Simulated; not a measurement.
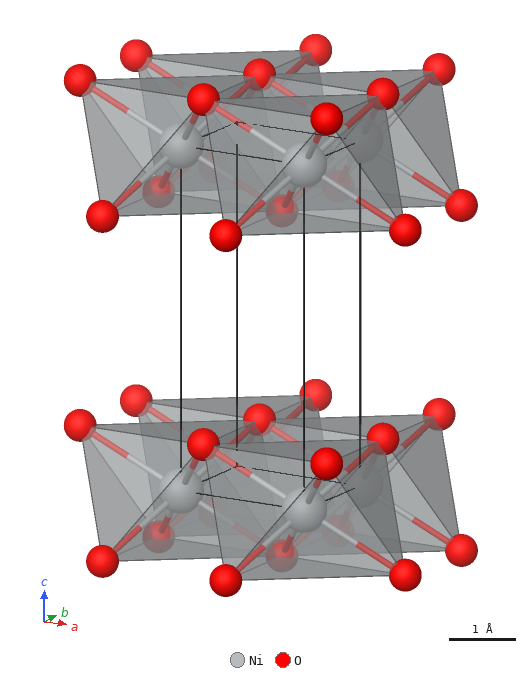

Shown here is a polyhedral view of the crystal, taken slightly off an axis. The outline marks the conventional unit cell. Some atoms of the next cells are drawn as well.

NiO$_{2}$, cadmium iodide (CdI₂, 1T) type, space group P-3m1 (No. 164), a = 2.821 Å, b = 2.821 Å, c = 5.355 Å, α = 90.00°, β = 90.00°, γ = 120.00°. Provenance: a structure type filled with these elements by a generator (whether the compound takes this form wasn't checked). Earlier steps of the study, as a rule a relaxation of our own, may have changed the cell and positions, so they can lie some per cent off the listed ones. The program was used for an electronic-structure calculation on it.

This one geometry was computed with an electronic-structure code (DFT, plane waves, PAW) at five levels of theory: PBE, PBE with spin-orbit coupling, r2SCAN, PBEsol and LDA.

Which level gives the highest pressure at this volume, and what does that say about its equilibrium volume?

Answer. Highest: PBE (0.0 GPa) and PBE with spin-orbit coupling (0.0 GPa), which points to the largest equilibrium volume. Lowest, with the smallest volume: LDA (-11.4 GPa). Levels within 0.5 GPa of each other can't be told apart.

How does the band gap change with the level of theory?

Answer. LDA: a gap of 1.00 eV on the k-mesh; PBEsol: a gap of 1.08 eV on the k-mesh; PBE: a gap of 1.14 eV on the k-mesh; PBE with spin-orbit coupling: a gap of 1.14 eV on the k-mesh; r2SCAN: a gap of 1.58 eV on the k-mesh.

Collect the results in a table.

Answer.
| level | cutoff (eV) | k-mesh of the run's cell | gap (eV) | pressure (GPa) | absolute moment (μB/atom) |
| --- | --- | --- | --- | --- | --- |
| PBE | 420 | 14×14×6 | 1.14 | 0.0 | 0.00 |
| PBE with spin-orbit coupling | 420 | 14×14×6 | 1.14 | 0.0 | 0.00 |
| r2SCAN | 500 | 14×14×6 | 1.58 | -6.8 | 0.00 |
| PBEsol | 420 | 14×14×6 | 1.08 | -6.0 | 0.00 |
| LDA | 420 | 14×14×6 | 1.00 | -11.4 | 0.00 |

Gaps are taken on the k-mesh, the band path or extra points of each run.

Wall times with 3 atoms in the input: PBEsol single point, 5.1 s; LDA single point, 5.8 s; PBE single point, 7.4 s; r2SCAN single point, 25 s; PBE single point with spin-orbit coupling, 56 s. They ran on 2 threads of Arm Neoverse V2. Launch command: `dft run input.yaml --threads 2 --pin off --max-ram 2662MiB --backend cpu --events-out ev --progress --plain --runs-dir out`. The times give a sense of scale, and aren't a controlled comparison. The hosts were shared with other jobs. The program was a development build.
